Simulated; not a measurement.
Ru (P6/mmm, No. 191): coordinates from a relaxation with the program, DFT, PBE, plane waves (420 eV) with PAW, scalar-relativistic; the starting structure was generated, so it need not be a known form of this composition.

```xyz
3
Lattice="4.2688 0.0000 0.0000 -2.1344 3.6969 0.0000 0.0000 0.0000 2.6820" Properties=species:S:1:pos:R:3 pbc="T T T"
Ru    0.0000    0.0000    0.0000
Ru    0.0000    2.4646    1.3410
Ru    2.1344    1.2323    1.3410
```

Q: What will a dark-field STEM-like image along [100] show? The image is simulated as a sum over atoms of Z^1.7, blurred by a 0.76 Å probe (no channelling). The probe carries 15 % of its weight in a tail 2.5 times as wide. Shot noise was added.

A: The columns repeat on a rectangular net of 2.68 × 3.70 Å (plane group p2mm). All columns are alike (Ru). The shortest distance between visible columns is 1.23 Å in projection. Along the beam the structure repeats every 4.27 Å (by the cell; the image doesn't show it).

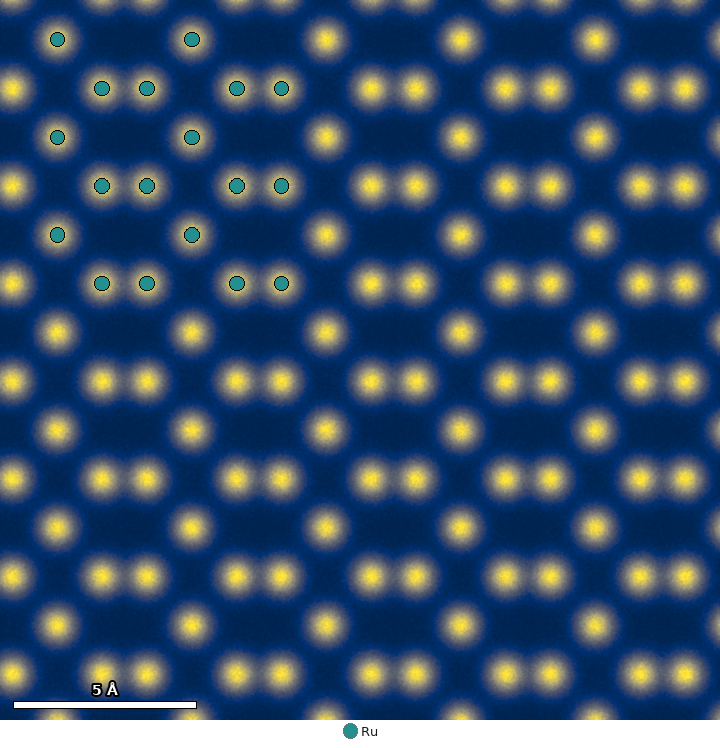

The simulated image, with the columns of the model marked in one corner.

Timing: a run of the PBE relaxation behind this (3 atoms in its input) took 46 s of wall time on 2 threads of Arm Neoverse V1, with a peak memory of 0.41 GiB. The command was `dft run input.yaml --threads 2 --pin off --max-ram 6144MiB --backend cpu --events-out ev --progress --plain --runs-dir out`. The host was shared, and the program was a development build.
